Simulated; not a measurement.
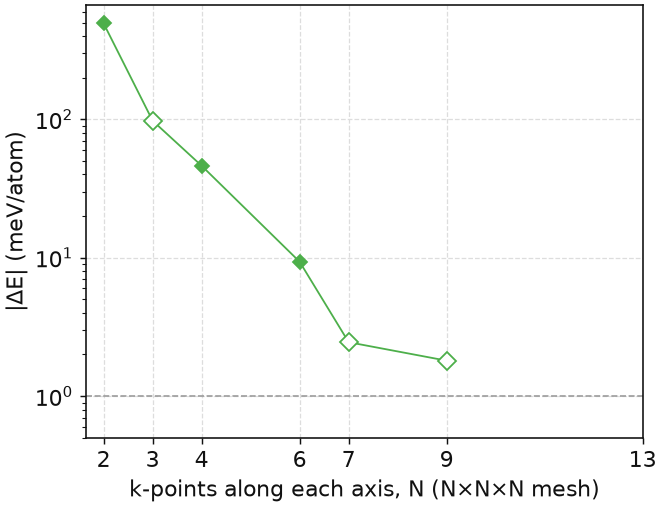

Convergence test: the k-point mesh is varied and all else is held.
The run: K (Im-3m, 1 atom in the cell), by DFT, LDA (PW92), plane waves (420 eV) with PAW, scalar-relativistic; Fermi–Dirac smearing of 0.1 eV.
ΔE is the free energy less its value at the densest setting, 13×13×13.
Dashed lines or grey bands mark the tolerance: 1 meV/atom.
On logarithmic panels, open markers lie below the reference value and filled ones above.

Question: From which setting is the free energy converged to 1 meV/atom?

Answer: The free energy at the last setting but one, 9×9×9, is still more than 1 meV/atom from the densest setting's value, so the scan doesn't show it converged. It is off by 490 meV/atom at 2×2×2, 9.3 meV/atom at 6×6×6 and 1.8 meV/atom at 9×9×9.

Time and hardware: 7 timed runs behind this took 0.21 to 1.2 s of wall time each (median 0.31 s), on 2 threads of Arm Neoverse V2. The hosts were shared with other jobs. The program was a development build.
